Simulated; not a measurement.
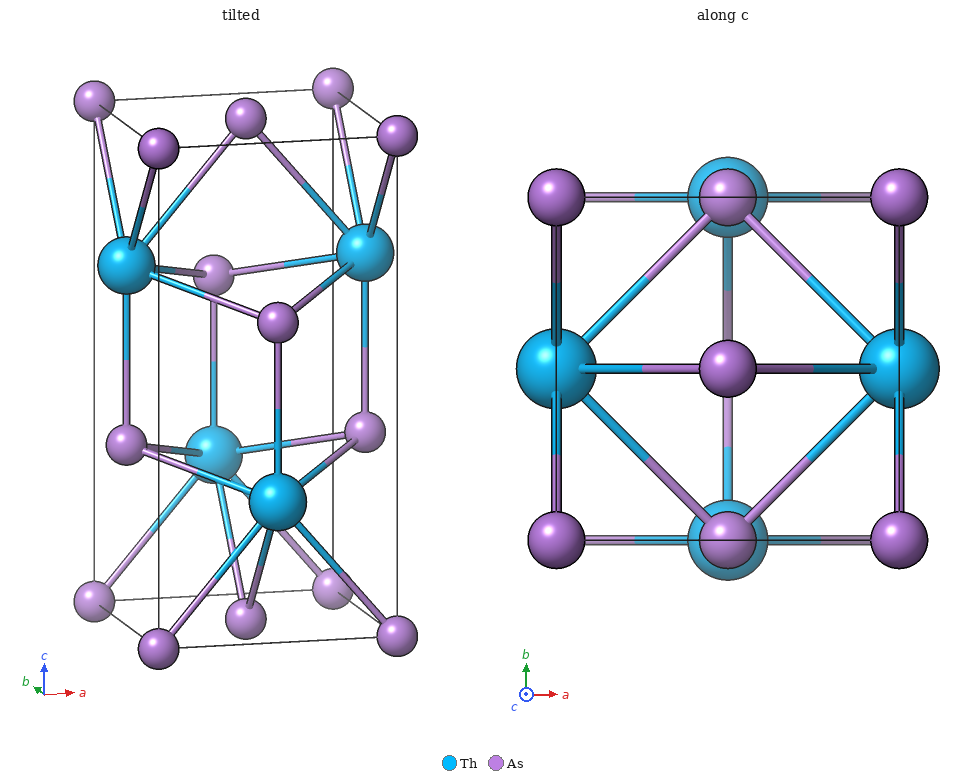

View slightly off an axis and along the c axis, drawn as a ball-and-stick model. Thin lines show the conventional unit cell, with boundary atoms drawn in all their periodic places.

ThAs$_{2}$, space group P4/nmm (No. 129), a = 4.128 Å, b = 4.128 Å, c = 8.527 Å, α = 90.00°, β = 90.00°, γ = 90.00°. Origin of the cell: a structure type known for this compound. Earlier steps of the study may have refined or changed the cell and positions. It was the input of a calculation with the program.

This one geometry was computed with an electronic-structure code (DFT, plane waves, PAW) at five levels of theory: r2SCAN, PBEsol, PBE, LDA and PBE with spin-orbit coupling.

Question: Which level gives the highest pressure at this volume, and what does that say about its equilibrium volume?

Answer: Highest: r2SCAN (-0.1 GPa), PBE (0.0 GPa) and PBE with spin-orbit coupling (-0.1 GPa), which points to the largest equilibrium volume. Lowest, with the smallest volume: LDA (-5.4 GPa). Levels within 0.5 GPa of each other can't be told apart.

Question: How does the band gap change with the level of theory?

Answer: All levels give a metal.

Question: Collect the results in a table.

Answer:
| level | cutoff (eV) | k-mesh of the run's cell | gap (eV) | pressure (GPa) |
| --- | --- | --- | --- | --- |
| r2SCAN | 500 | 8×8×4 | metal | -0.1 |
| PBEsol | 420 | 8×8×4 | metal | -3.7 |
| PBE | 420 | 8×8×4 | metal | 0.0 |
| LDA | 420 | 8×8×4 | metal | -5.4 |
| PBE with spin-orbit coupling | 420 | 8×8×4 | metal | -0.1 |

Gaps are taken on the k-mesh or band path of each run.

Wall time of the runs with 6 atoms in the input: PBEsol single point, 4.6 s; LDA single point, 5.1 s; r2SCAN single point, 9.7 s; PBE single point, 26 s; PBE single point with spin-orbit coupling, 45 s. They ran on 4 threads of Intel Xeon Platinum 8488C (Sapphire Rapids). The times give a sense of scale, and aren't a controlled comparison. The hosts were shared with other jobs. The program was a development build.
